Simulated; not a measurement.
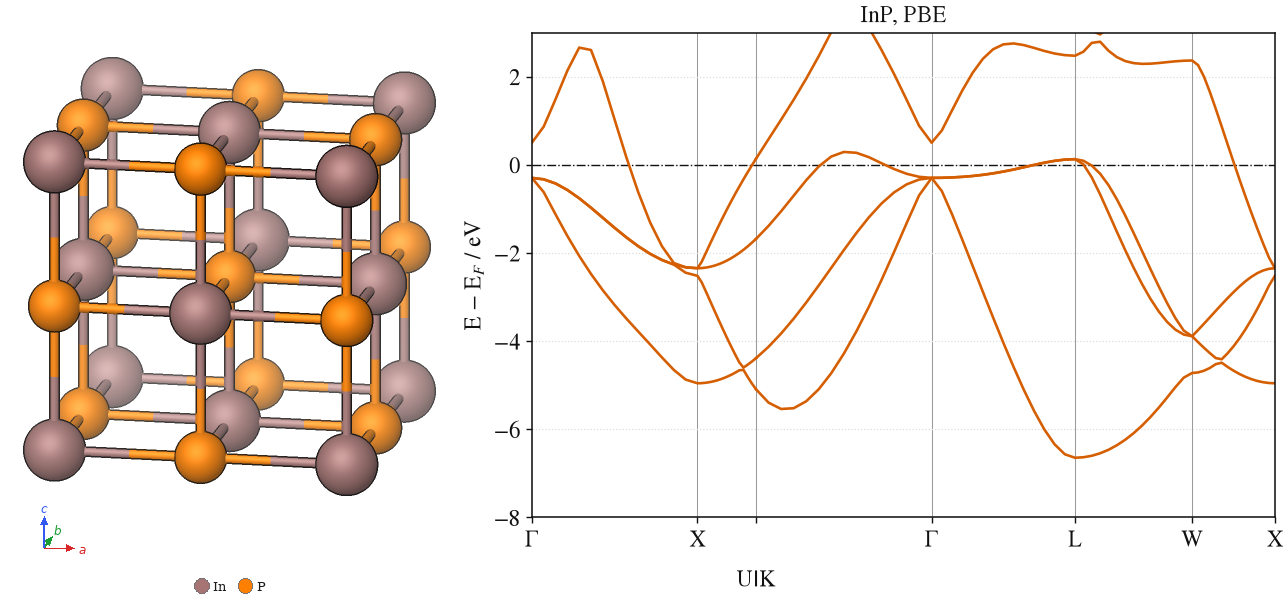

Band structure, beside the structure. Energies are counted from the Fermi level.

Calculation on InP, space group Fm-3m (No. 225), 2 atoms in the cell.

Computed with an electronic-structure code: DFT PBE, scalar-relativistic, plane waves, PAW, no spin polarisation, 20×20×20 k mesh, 420 eV cutoff.

### Metal, semiconductor or insulator?

A metal: 3 bands cross the Fermi level along this path.

### On which lines of the path do bands cross the Fermi level?

Bands cross the Fermi level on every line of the path.

The structure is an invented one, so it need not be a known or stable phase.

Time and hardware: the PBE single point behind this (2 atoms in its input) needed 58 s (wall time) on one thread of Arm Neoverse V1, with a peak memory of 0.7 GiB. The host was shared, so the time is rough. The program was a development build.
